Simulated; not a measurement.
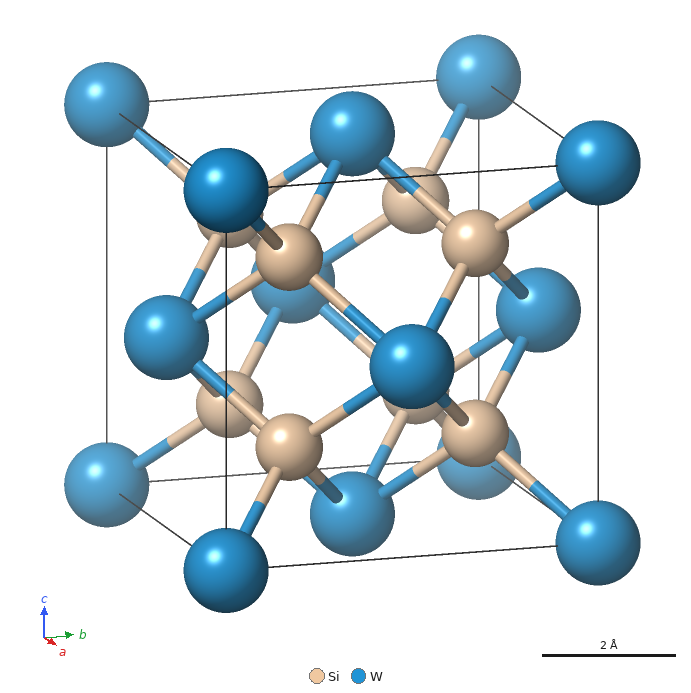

Shown here is a ball-and-stick view of the crystal, taken slightly off an axis. The conventional unit cell is drawn as a box. Cell: a = 5.89 Å, b = 5.89 Å, c = 5.89 Å, α = 90.00°, β = 90.00°, γ = 90.00°.

It goes back to a random cell made by a generator, so it need not be a real form of the compound. Earlier steps of the study may have refined or changed the cell and positions. It was run through an electronic-structure code as a DFT input.

**Notes on the structure:**

The solid is Si2W. The space group is Fm-3m (No. 225); the lattice is face-centred cubic. Among the common structure types it is antifluorite. Counting shared atoms by their share gives 8 Si, 4 W, or 12 atoms. About every Si there are four W in a tetrahedral arrangement at about 2.6 Å. W is coordinated by eight Si in a cubic arrangement at about 2.6 Å. The bonds build a three-dimensional framework.

Run with DFT PBE, scalar-relativistic, plane waves, PAW and these settings: wavefunction cutoff 420 eV, k-points about 0.13 Å⁻¹ apart, Gaussian smearing of 0.1 eV, no spin polarisation.

**How large a gap does the method give, if there is one?**

No gap: in this calculation bands cross the Fermi level.

**How are the electrons shared out in a Bader analysis?**

Si +0.12 e; W -0.23 e.

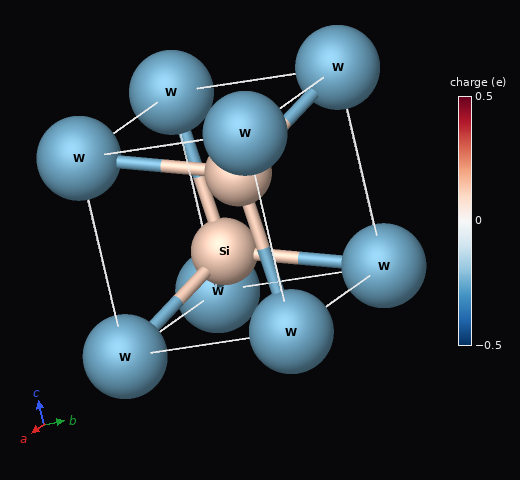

The atoms coloured by those charges. The run's cell of 3 atoms is drawn, so axes and origin can differ from the first picture.

**Is the structure relaxed at this level of theory?**

Yes. All forces vanish to within 0.01 eV/Å. The pressure is 0.0 GPa, close to zero.

The PBE single point behind this (3 atoms in its input) took 29 s on one thread of Intel Xeon 6975P-C (Granite Rapids), with a peak memory of 0.43 GiB. Command: `dft run input.yaml --threads 1 --pin off --max-ram 2048MiB --backend cpu --events-out ev --progress --plain --runs-dir out`. The host was shared, so the time is rough. The program was a development build.
